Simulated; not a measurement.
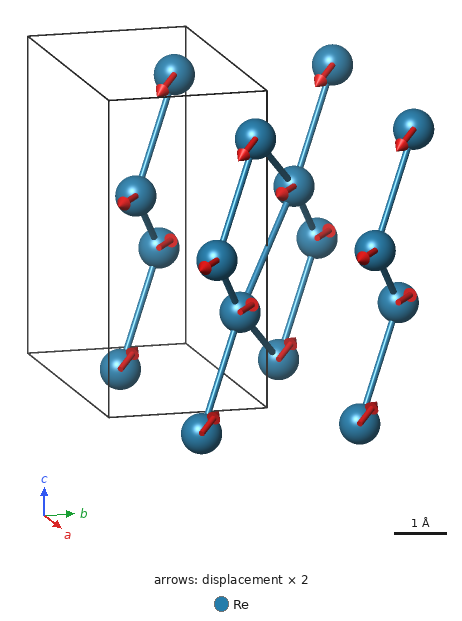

A relaxation of a crystal of Re (built on the iodine_64 type) (coarse preliminary run). The starting structure is drawn; red arrows show the displacements (the part carried along by the change of the cell is left out), magnified 2 times.

Style: ball-and-stick. Shown: the cell of the calculation, repeated 2 × 2 × 1 with one cell outlined, from a free direction.

Case: iodine type (Cmce, No. 64).

These are results of DFT PBEsol, scalar-relativistic, plane waves, PAW, not measurements. Set-up: plane-wave cutoff 420 eV; k-point mesh 6 × 6 × 4; occupations gaussian; smearing width 0.1 eV; no spin polarisation; cell and atoms relaxed; force threshold 0.04 eV/Å; at most 70 steps.

Describe the change and its energy.

Answer. The largest moves relative to the cell, 0.39 Å, are those of Re atoms. The drawn cell changes as follows: a = b 3.109 → 2.738 Å (−11.9 %), c 6.992 → 7.787 Å (+11.4 %), γ 66.9° → 89.9°; the volume changes by −6.1 %. Near-neighbour distances that change, for instance: Re–Re 1.932 → 2.745 Å, Re–Re 3.191 → 2.746 Å, Re–Re 3.142 → 2.746 Å, Re–Re 3.109 → 2.738 Å. Bond angles that change, for instance: Re–Re–Re 105.2° → 90.4°, Re–Re–Re 167.0° → 180.0°, Re–Re–Re 169.5° → 180.0°. The space group (tolerance 0.01 Å) goes from Cmce (No. 64) to I4/mmm (No. 139). Over 9 accepted moves (11 points after the start) the energy falls by 10.796 eV per cell of the calculation. Largest force component: 12 eV/Å at the start, 0.00046 eV/Å at the end. Pressure: 57.07 GPa at the start and 0.17 GPa at the end. The SCF was repeated twice at an unchanged geometry on a basis and grid sized afresh for the cell, which shifted the energy by 22.1 meV per cell of the calculation at most. The run took of the order of 30 core-seconds on a shared host.
